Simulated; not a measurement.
**Energy of LuH₂ along an even scaling of the cell**

System: LuH₂ (Fm-3m, 3 atoms in the cell).
Method: DFT r2SCAN, scalar-relativistic, plane waves, PAW, no spin polarisation.

The 7 runs differ only in the geometry, by an even scaling of the cell at fixed fractional positions.

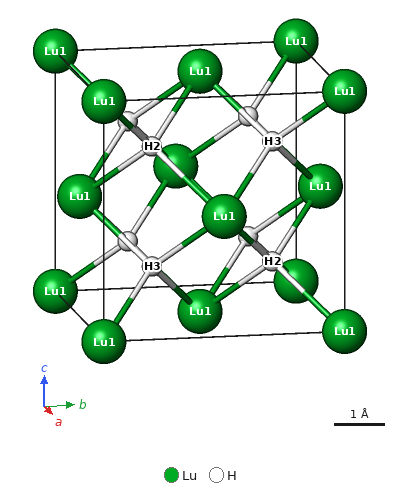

Figure 1. The structure of run 4 (ball-and-stick view of the cell 4 times as large as that of the calculation, set on its symmetry axes, seen slightly off an axis; atoms are numbered from 1 in the order of the input). An atom can appear more than once, as a periodic image.

### Input of run 4
```yaml
crystal:
  lattice:
    - [0.0, 2.5012752457, 2.5012752457]
    - [2.5012752457, 0.0, 2.5012752457]
    - [2.5012752457, 2.5012752457, 0.0]
  atoms:
    - { symbol: Lu, position: [0.0, 0.0, 0.0] }
    - { symbol: H, position: [0.25, 0.25, 0.25] }
    - { symbol: H, position: [0.75, 0.75, 0.75] }
basis:
  ecutwfc: 500
  ecutrho_ratio: 4
kpoints:
  mp_grid: { grid: [12, 12, 12] }
hamiltonian:
  xc: r2scan
scf:
  occupations: { method: gaussian, width: 0.05 }
output:
  forces: true
  stress: true
  eigenvalues: true
```

Command:
```bash
dft run input.yaml --threads 4 --pin off --max-ram 7168MiB --backend cpu --events-out ev --progress --plain --runs-dir out
```

Run 6 differs from it as follows:
```diff
-    - [0.0, 2.5012752457, 2.5012752457]
-    - [2.5012752457, 0.0, 2.5012752457]
-    - [2.5012752457, 2.5012752457, 0.0]
+    - [0.0, 2.5127913787, 2.5127913787]
+    - [2.5127913787, 0.0, 2.5127913787]
+    - [2.5127913787, 2.5127913787, 0.0]
```

### Results, with one run withheld

```csv
run,volume per atom (Å³),"free energy per atom, from the lowest run given (meV)",pressure (GPa)
1,9.955,5.37,4.28
2,10.163,1.30,2.04
3,10.370,0.00,0.00
4,10.433,0.12,−0.58
5,10.542,0.84,−1.55
6,10.577,?,?
7,11.096,13.86,−5.79
```

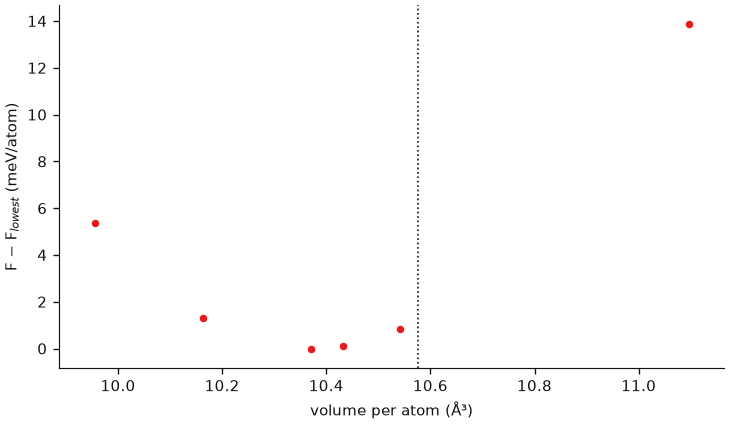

Figure 2. Free energy per atom of the runs given; the dotted line marks run 6.

What should run 6 give?

A cubic polynomial in V^(−2/3) (the Birch–Murnaghan form), fitted to the 6 runs given, misses them by under 0.01 meV per atom. With x = V^(−2/3) − 0.20966 Å⁻², it reads F = 0.064777 − 198.91 x + 1.6014e+05 x² − 1.5338e+05 x³ (meV per atom). At run 6 it gives 1.21 meV per atom, and the run itself gives 1.23. The slope of the fit gives a pressure −dF/dV of −1.85 GPa there, and the run prints −1.86 GPa. The fit has its minimum at 10.370 Å³ per atom, where V d²F/dV² gives 97.1 GPa: the bulk modulus at this level, since symmetry fixes the shape and the positions.

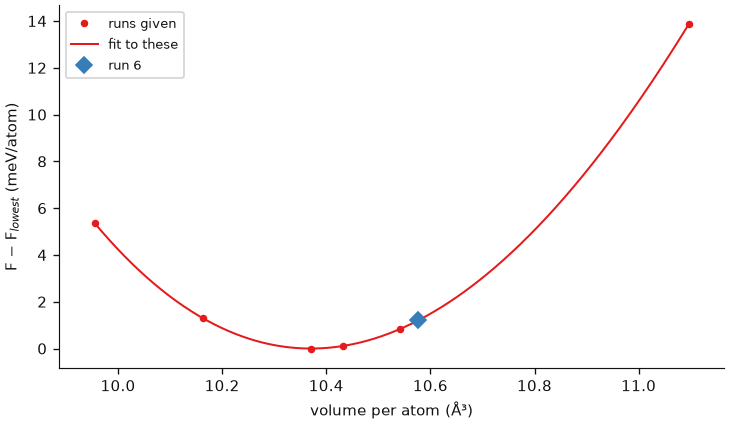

Figure 3. The fit and the withheld run.

### Output, shortened to warnings, some set-up lines, iterations and results (run 6)
```
Basis set: ecut = 500 eV, 821 PW (Γ), exchange–correlation on 108×108×108 points (64 copies of the dense FFT grid, shifted against one another)
Symmetry: 48 space group operations
k-points: 72 of 1728
Initial density: superposition of atomic densities (neutral atoms: chi_scale 0, normalization atom), corrected by the library's trained network
[...]
SCF iter   1: F=—  HF=-14777.879596 eV  |F-HF|=—  |Δ(HF+E_count)|=         —  Δρ=9.51e-3  dr2=1.89e-2  dr2_τ=2.24e-2  ethr=1.77e-3  ⟨swp⟩=5.0  Hψ=6120  notcnv=0
SCF iter   2: F=—  HF=-14777.903144 eV  |F-HF|=—  |Δ(HF+E_count)|=   2.35e-2  Δρ=8.92e-3  dr2=1.64e-2  dr2_τ=3.30e-3  ethr=7.01e-5  ⟨swp⟩=3.0  Hψ=3385  notcnv=0  defer=39
SCF iter   3: F=—  HF=-14777.889374 eV  |F-HF|=—  |Δ(HF+E_count)|=   1.38e-2  Δρ=3.16e-3  dr2=1.46e-3  dr2_τ=8.61e-5  ethr=6.09e-5  ⟨swp⟩=2.2  Hψ=3144  notcnv=0  defer=39
SCF iter   4: F=—  HF=-14777.889677 eV  |F-HF|=—  |Δ(HF+E_count)|=   3.03e-4  Δρ=9.96e-4  dr2=2.39e-4  dr2_τ=4.17e-6  ethr=5.40e-6  ⟨swp⟩=2.0  Hψ=2263  notcnv=0  defer=39
SCF iter   5: F=—  HF=-14777.889682 eV  |F-HF|=—  |Δ(HF+E_count)|=   4.88e-6  Δρ=3.49e-4  dr2=2.86e-5  dr2_τ=5.40e-7  ethr=8.86e-7  ⟨swp⟩=2.0  Hψ=1938  notcnv=0  defer=39
SCF iter   6: F=—  HF=-14777.889680 eV  |F-HF|=—  |Δ(HF+E_count)|=   1.97e-6  Δρ=1.12e-4  dr2=3.12e-6  dr2_τ=7.35e-8  ethr=1.06e-7  ⟨swp⟩=2.1  Hψ=1954  notcnv=0  defer=39
SCF iter   7: F=-14777.889680 eV  HF=-14777.889680 eV  |F-HF|=1.35e-8  |Δ(HF+E_count)|=   2.66e-7  Δρ=1.68e-5  dr2=6.47e-8  dr2_τ=2.57e-9  ethr=3.70e-10  ⟨swp⟩=6.9  Hψ=6810  …
SCF 1 converged in 7 iterations: F = -14777.889680 eV  dr2 = 6.47e-8
SCF converged after 7 iterations
Free energy (F): -14777.889680 eV
Harris-Foulkes:  -14777.889680 eV  (|F-HF|=1.35e-8)
Internal energy: -14777.888823 eV  (E = F + TS)
E sigma→0 (E₀):  -14777.889252 eV
Entropy (-TS):   -0.000857 eV (-0.286 meV/atom)
Fermi energy:    13.357918 eV
--- Per-component energies (eV) ---
  E_band       = -16.846729
  E_kinetic    = 449.506587
  E_local      = -6791.780210  (includes V_loc(G=0)·N_el)
  E_nonlocal   = 571.429564
  E_hartree    = 2847.333715
  E_xc         = -234.572680
  E_vxc        = -319.873809  (∫ρ·V_xc dr)
  E_paw        = -7384.065570  (= ΣΔE_a)
  E_vpaw       = 362.212053  (= ΣTr[D̂ρ^β])
  E_aug_tail   = -0.000951  (compensation charges beyond the density's cutoff)
  E_vtau       = 16.998364  (kinetic-family band-sum trace: ∫τ·v_τ [+ j·A + Jᵃ·Aᵃ] dr)
  E_ewald      = -4236.416800
  E_core_change = 0.677523  (= ΣΔE_core)
  E_smearing   = -0.000857  (= −TS)
  E_closure    = -0.000000  (closes the sum)
  Σ components = -14777.889680   (vs F -14777.889680, Δ=0.00e0)
--- Forces (eV/Å), atoms counted from 1 ---
  atom   1  Lu    -0.00000000     0.00000000     0.00000000
  atom   2  H     -0.00000000    -0.00000000     0.00000000
  atom   3  H     -0.00000000     0.00000000    -0.00000000
  max |Σ_I F_I| component: 3.61e-19 eV/Å
--- Stress (GPa, compression-positive) ---
       -1.858471       0.000000      -0.000000
       -0.000000      -1.858471      -0.000000
       -0.000000       0.000000      -1.858471
  P = ⅓ Tr σ = -1.8585 GPa (-18.585 kbar)
```

Time and hardware: 7 timed runs behind this (r2SCAN single point; inputs of 3 atoms) needed 1.7 to 2 s of wall time each (median 1.7 s), on 4 threads of Arm Neoverse V2. The hosts were shared, so the times are rough. The program was a development build.
